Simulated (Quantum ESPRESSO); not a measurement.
# TaN: single-point calculation

TaN (4 atoms in the cell), computed with Kohn-Sham DFT of a periodic cell, PBE, SSSP 1.3 efficiency PBE, no spin polarisation (Quantum ESPRESSO 7.5).

The structure was built on a prototype by a generator; it need not be a known phase.

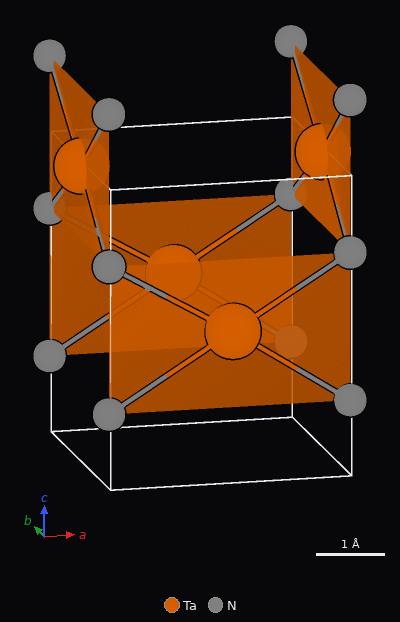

The input geometry (polyhedral view of the cell of the calculation, seen slightly off an axis; polyhedra are completed across the faces of the cell).

Results in brief

- outcome: converged
- space group (tolerance 0.01 Å): P1 (1)
- electrons treated: 36
- free energy: −4410.7443 eV
- Fermi energy: 13.405 eV
- gap on the k-point mesh: none (metallic)
- pressure: −19.47 GPa
- largest force (length of the vector): 0.647 eV/Å
- hardware: 1 thread of Intel Xeon @ 2.50GHz (Skylake/Cascade Lake), 12 GiB of memory available, shared host
- wall time: 6.6 min
- peak memory: 0.69 GiB

Remarks

Notes on the run: negative rho. Spin–orbit coupling is left out, which matters for Ta.

Input
```
&CONTROL
  calculation = 'scf'
  prefix = 'pwscf'
  outdir = './tmp'
  pseudo_dir = './pseudo'
  tprnfor = .true.
  tstress = .true.
  disk_io = 'nowf'
/
&SYSTEM
  ibrav = 0
  nat = 4
  ntyp = 2
  ecutwfc = 60
  ecutrho = 480
  nbnd = 26
  occupations = 'smearing'
  smearing = 'fd'
  degauss = 0.00367493
/
&ELECTRONS
  conv_thr = 8d-10
  electron_maxstep = 120
  mixing_beta = 0.5
/
ATOMIC_SPECIES
Ta   180.9479 Ta_pbe_v1.uspp.F.UPF
N     14.0070 N.pbe-n-radius_5.UPF
CELL_PARAMETERS angstrom
   3.6630404800    0.0000000000    0.0000000000
   0.0000000000    3.6630404800    0.0000000000
   0.0000000000    0.0000000000    4.5604939800
ATOMIC_POSITIONS crystal
Ta     0.0039040000    0.4937960000   -0.0164480000
Ta     0.5048970000   -0.0086710000    0.5071480000
N     -0.0071940000   -0.0035620000    0.2531310000
N     -0.0066060000   -0.0019430000    0.7447260000
K_POINTS automatic
7 7 6 0 0 0
```

Launch command:
```bash
OMP_NUM_THREADS=1 pw.x -in pw.in > pw.out
```

The program's output
```
This program is part of the open-source Quantum ESPRESSO suite
     for quantum simulation of materials; please cite
         "P. Giannozzi et al., J. Phys.:Condens. Matter 21 395502 (2009);
         "P. Giannozzi et al., J. Phys.:Condens. Matter 29 465901 (2017);
         "P. Giannozzi et al., J. Chem. Phys. 152 154105 (2020);
          URL
     in publications or presentations arising from this work. More details at

     G-vector sticks info
     --------------------
     sticks:   dense  smooth     PW     G-vecs:    dense   smooth      PW
     Sum        1829     917    277                73289    25919    4155

     Using Slab Decomposition

     bravais-lattice index     =            0
     lattice parameter (alat)  =       6.9221  a.u.
     unit-cell volume          =     412.9447 (a.u.)^3
     number of atoms/cell      =            4
     number of atomic types    =            2
     number of electrons       =        36.00
     number of Kohn-Sham states=           26
     kinetic-energy cutoff     =      60.0000  Ry
     charge density cutoff     =     480.0000  Ry
     scf convergence threshold =      8.0E-10
     mixing beta               =       0.5000
     number of iterations used =            8  plain     mixing
     Exchange-correlation= PBE
                           (   1   4   3   4   0   0   0)

     celldm(1)=   6.922143  celldm(2)=   0.000000  celldm(3)=   0.000000
     celldm(4)=   0.000000  celldm(5)=   0.000000  celldm(6)=   0.000000

     crystal axes: (cart. coord. in units of alat)
               a(1) = (   1.000000   0.000000   0.000000 )
               a(2) = (   0.000000   1.000000   0.000000 )
               a(3) = (   0.000000   0.000000   1.245002 )

     reciprocal axes: (cart. coord. in units 2 pi/alat)
               b(1) = (  1.000000  0.000000  0.000000 )
               b(2) = (  0.000000  1.000000  0.000000 )
               b(3) = (  0.000000  0.000000  0.803211 )

     PseudoPot. # 1 for Ta read from file:
     Ta_pbe_v1.uspp.F.UPF
     Pseudo is Ultrasoft + core correction, Zval = 13.0
     Generated by new atomic code, or converted to UPF format
     Using radial grid of  921 points,  7 beta functions with:
                l(1) =   0
                l(2) =   0
                l(3) =   1
                l(4) =   1
                l(5) =   2
                l(6) =   2
                l(7) =   3
     Q(r) pseudized with  6 coefficients,  rinner =    1.300   1.300   1.300
                                                       1.300   1.300   1.300
                                                       1.300

     PseudoPot. # 2 for N  read from file:
     N.pbe-n-radius_5.UPF
     Pseudo is Ultrasoft + core correction, Zval =  5.0
     Generated using "atomic" code by A. Dal Corso  v.5.1
     Using radial grid of 1085 points,  4 beta functions with:
                l(1) =   0
                l(2) =   0
                l(3) =   1
                l(4) =   1
     Q(r) pseudized with 0 coefficients

     atomic species   valence    mass     pseudopotential
     Ta               13.00   180.94790     Ta( 1.00)
     N                 5.00    14.00700     N ( 1.00)

     No symmetry found

   Cartesian axes

     site n.     atom                  positions (alat units)
         1        Ta     tau(   1) = (   0.0039040   0.4937960  -0.0204778  )
         2        Ta     tau(   2) = (   0.5048970  -0.0086710   0.6314004  )
         3        N      tau(   3) = (  -0.0071940  -0.0035620   0.3151487  )
         4        N      tau(   4) = (  -0.0066060  -0.0019430   0.9271856  )

     number of k points=   148  Fermi-Dirac smearing, width (Ry)=  0.0037

     Number of k-points >= 100: set verbosity='high' to print them.

     Dense  grid:    73289 G-vectors     FFT dimensions: (  50,  50,  64)

     Smooth grid:    25919 G-vectors     FFT dimensions: (  36,  36,  45)

     Initial potential from superposition of free atoms

     starting charge      35.9978, renormalised to      36.0000

     negative rho (up, down):  1.892E-01 0.000E+00
     Starting wfcs are   34 randomized atomic wfcs

     Self-consistent Calculation

     iteration #  1     ecut=    60.00 Ry     beta= 0.50
     Davidson diagonalization with overlap
     ethr =  1.00E-02,  avg # of iterations =  2.0

     negative rho (up, down):  1.937E-01 0.000E+00

     total energy              =    -323.25155048 Ry
     estimated scf accuracy    <       2.11696593 Ry

     iteration #  2     ecut=    60.00 Ry     beta= 0.50
     Davidson diagonalization with overlap
     ethr =  5.88E-03,  avg # of iterations =  2.8

     negative rho (up, down):  1.955E-01 0.000E+00

     total energy              =    -323.62608314 Ry
     estimated scf accuracy    <       3.61659655 Ry

     iteration #  3     ecut=    60.00 Ry     beta= 0.50
     Davidson diagonalization with overlap
     ethr =  5.88E-03,  avg # of iterations =  1.8

     negative rho (up, down):  1.963E-01 0.000E+00

     total energy              =    -324.16607702 Ry
     estimated scf accuracy    <       0.04007995 Ry

     iteration #  4     ecut=    60.00 Ry     beta= 0.50
     Davidson diagonalization with overlap
     ethr =  1.11E-04,  avg # of iterations =  5.6

     negative rho (up, down):  1.977E-01 0.000E+00

     total energy              =    -324.18228467 Ry
     estimated scf accuracy    <       0.02013964 Ry

     iteration #  5     ecut=    60.00 Ry     beta= 0.50
     Davidson diagonalization with overlap
     ethr =  5.59E-05,  avg # of iterations =  2.2

     negative rho (up, down):  2.002E-01 0.000E+00

     total energy              =    -324.18260520 Ry
     estimated scf accuracy    <       0.00940612 Ry

     iteration #  6     ecut=    60.00 Ry     beta= 0.50
     Davidson diagonalization with overlap
     ethr =  2.61E-05,  avg # of iterations =  2.9

     negative rho (up, down):  2.001E-01 0.000E+00

     total energy              =    -324.18287548 Ry
     estimated scf accuracy    <       0.01062862 Ry

     iteration #  7     ecut=    60.00 Ry     beta= 0.50
     Davidson diagonalization with overlap
     ethr =  2.61E-05,  avg # of iterations =  1.1

     negative rho (up, down):  2.001E-01 0.000E+00

     total energy              =    -324.18362443 Ry
     estimated scf accuracy    <       0.00065118 Ry

     iteration #  8     ecut=    60.00 Ry     beta= 0.50
     Davidson diagonalization with overlap
     ethr =  1.81E-06,  avg # of iterations =  4.6

     negative rho (up, down):  2.001E-01 0.000E+00

     total energy              =    -324.18372327 Ry
     estimated scf accuracy    <       0.00005497 Ry

     iteration #  9     ecut=    60.00 Ry     beta= 0.50
     Davidson diagonalization with overlap
     ethr =  1.53E-07,  avg # of iterations =  3.0

     negative rho (up, down):  2.001E-01 0.000E+00

     total energy              =    -324.18371333 Ry
     estimated scf accuracy    <       0.00004468 Ry

     iteration # 10     ecut=    60.00 Ry     beta= 0.50
     Davidson diagonalization with overlap
     ethr =  1.24E-07,  avg # of iterations =  2.2

     negative rho (up, down):  2.001E-01 0.000E+00

     total energy              =    -324.18372338 Ry
     estimated scf accuracy    <       0.00000532 Ry

     iteration # 11     ecut=    60.00 Ry     beta= 0.50
     Davidson diagonalization with overlap
     ethr =  1.48E-08,  avg # of iterations =  1.8

     negative rho (up, down):  2.001E-01 0.000E+00

     total energy              =    -324.18372416 Ry
     estimated scf accuracy    <       0.00000007 Ry

     iteration # 12     ecut=    60.00 Ry     beta= 0.50
     Davidson diagonalization with overlap
     ethr =  1.89E-10,  avg # of iterations =  4.8

     negative rho (up, down):  2.001E-01 0.000E+00

     total energy              =    -324.18372420 Ry
     estimated scf accuracy    <       0.00000003 Ry

     iteration # 13     ecut=    60.00 Ry     beta= 0.50
     Davidson diagonalization with overlap
     ethr =  7.21E-11,  avg # of iterations =  2.0

     negative rho (up, down):  2.001E-01 0.000E+00

     total energy              =    -324.18372421 Ry
     estimated scf accuracy    <          8.0E-10 Ry

     iteration # 14     ecut=    60.00 Ry     beta= 0.50
     Davidson diagonalization with overlap
     ethr =  2.23E-12,  avg # of iterations =  4.5

     negative rho (up, down):  2.001E-01 0.000E+00

     total energy              =    -324.18372421 Ry
     estimated scf accuracy    <          1.0E-09 Ry

     iteration # 15     ecut=    60.00 Ry     beta= 0.50
     Davidson diagonalization with overlap
     ethr =  2.23E-12,  avg # of iterations =  2.0

     negative rho (up, down):  2.001E-01 0.000E+00

     End of self-consistent calculation

     Number of k-points >= 100: set verbosity='high' to print the bands.

     the Fermi energy is    13.4053 ev

!    total energy              =    -324.18372421 Ry
     estimated scf accuracy    <          1.5E-11 Ry
     smearing contrib. (-TS)   =      -0.00121396 Ry
     internal energy E=F+TS    =    -324.18251025 Ry

     The total energy is F=E-TS. E is the sum of the following terms:
     one-electron contribution =     -68.20906747 Ry
     hartree contribution      =      48.60646469 Ry
     xc contribution           =     -94.89346326 Ry
     ewald contribution        =    -209.68644421 Ry

     convergence has been achieved in  15 iterations

     negative rho (up, down):  2.001E-01 0.000E+00

     Forces acting on atoms (cartesian axes, Ry/au):

     atom    1 type  1   force =    -0.00146134    0.00061905    0.01719171
     atom    2 type  1   force =    -0.00730525    0.00093787   -0.02088613
     atom    3 type  2   force =     0.00228524   -0.00015850   -0.02057594
     atom    4 type  2   force =     0.00648135   -0.00139843    0.02427036

     Total force =     0.043014     Total SCF correction =     0.000006

     Computing stress (Cartesian axis) and pressure

     negative rho (up, down):  2.001E-01 0.000E+00
          total   stress  (Ry/bohr**3)                   (kbar)     P=     -194.71
  -0.00195119   0.00000505   0.00002120         -287.03        0.74        3.12
   0.00000505  -0.00217026   0.00000965            0.74     -319.26        1.42
   0.00002120   0.00000965   0.00015063            3.12        1.42       22.16

=------------------------------------------------------------------------------=
   JOB DONE.
=------------------------------------------------------------------------------=
```

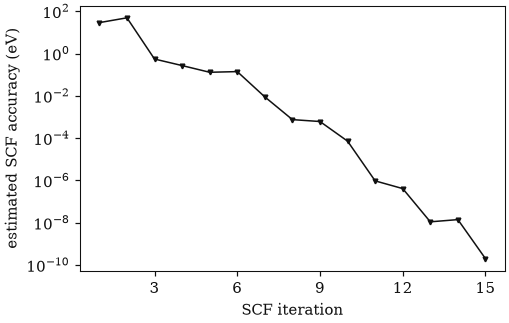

Convergence of the self-consistent field: estimated SCF accuracy against the iteration. The field takes 15 iterations in all.

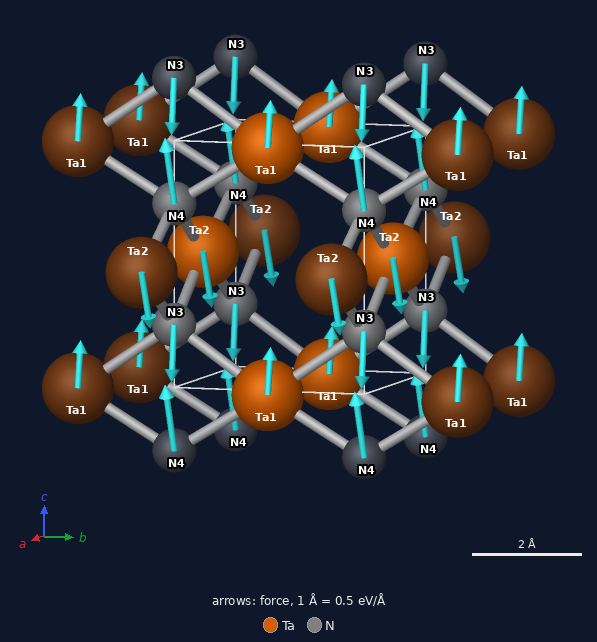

Forces on the atoms as teal arrows (ball-and-stick view of the cell of the calculation, seen slightly off an axis; neighbours outside the cell are drawn fainter; atoms are numbered from 1 in the order of the input). The largest act on N4 (0.65 eV/Å); Ta2 (0.57 eV/Å); N3 (0.53 eV/Å); Ta1 (0.44 eV/Å). The geometry is not a stationary point of this energy.
